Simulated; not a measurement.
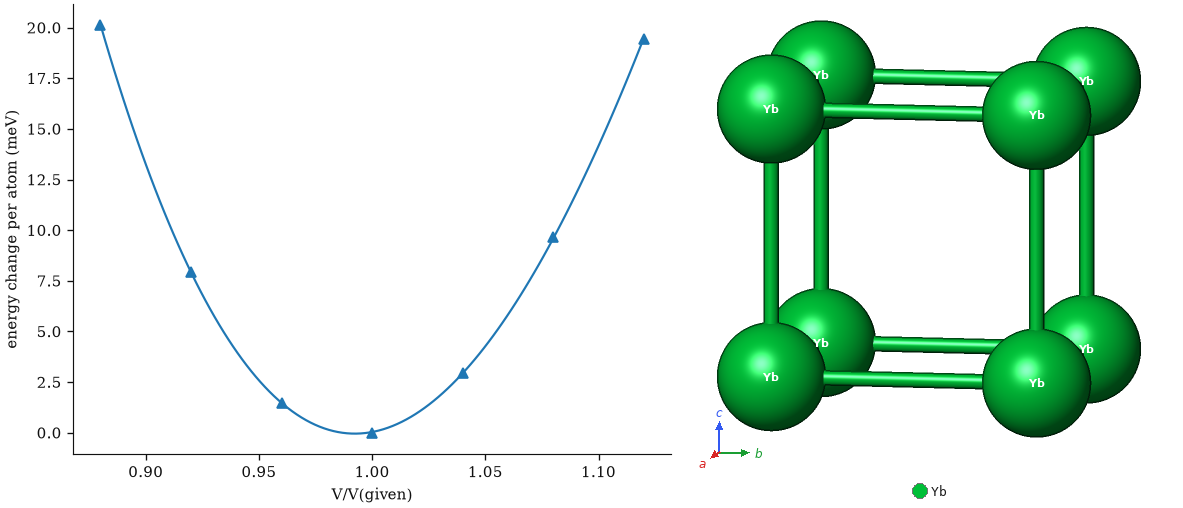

Plotted: energy change per atom against V/V(given) for Yb, space group Pm-3m (No. 221). The conventional cell is drawn beside the plot.

Starting cell:
```
Yb
1.0
     3.48328    0.00000    0.00000
     0.00000    3.48328    0.00000
     0.00000    0.00000    3.48328
Yb
1
Direct
  0.00000 0.00000 0.00000
```

Computed with an electronic-structure code: plane-wave DFT, scalar-relativistic PAW made under PBE with cores redone for the functional, no dispersion; the given relaxed cell is scaled uniformly, energy at zero smearing counts from the unscaled cell, pressure at the given Fermi-Dirac smearing is positive in compression. Level: revPBE, no spin polarisation.

- wave cutoff: 420 eV
- smearing width: 0.1 eV
- k mesh: 10×10×10

V(given) is 42.26 Å³/atom.

This calculation gives: equilibrium volume 41.94 Å³/atom and bulk modulus 10.5 GPa.

Now the level changes from revPBE to BLYP, each curve being scaled from that level's own relaxed cell. How do these quantities change?

The equilibrium volume rises from 41.94 to 42.28 Å³/atom (+0.8 %) and the bulk modulus falls from 10.5 to 8.6 GPa (−18 %).

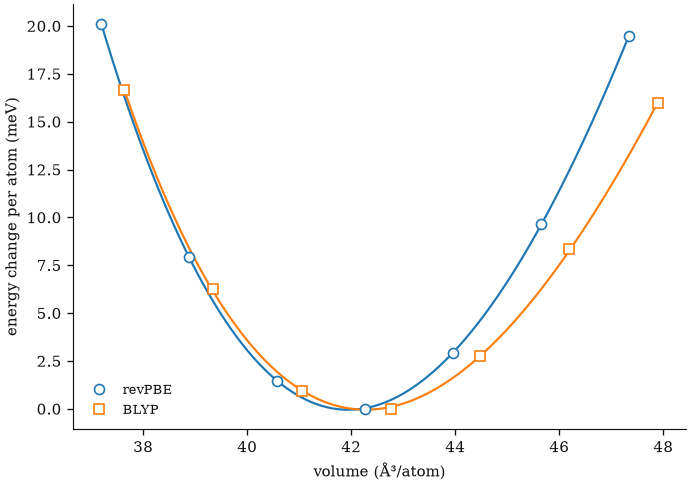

The two results together.

V0 and the bulk modulus come from third-order Birch–Murnaghan fits.

Wall-clock times: BLYP equation of state (7 runs), 0.69 to 0.97 s each on 2 threads (processor not recorded); revPBE equation of state (7 runs), 1.2 to 1.8 s each on 2 threads of Arm Neoverse V1. Each time covers all that its run computed. Some hosts were shared, and the program was a development build.
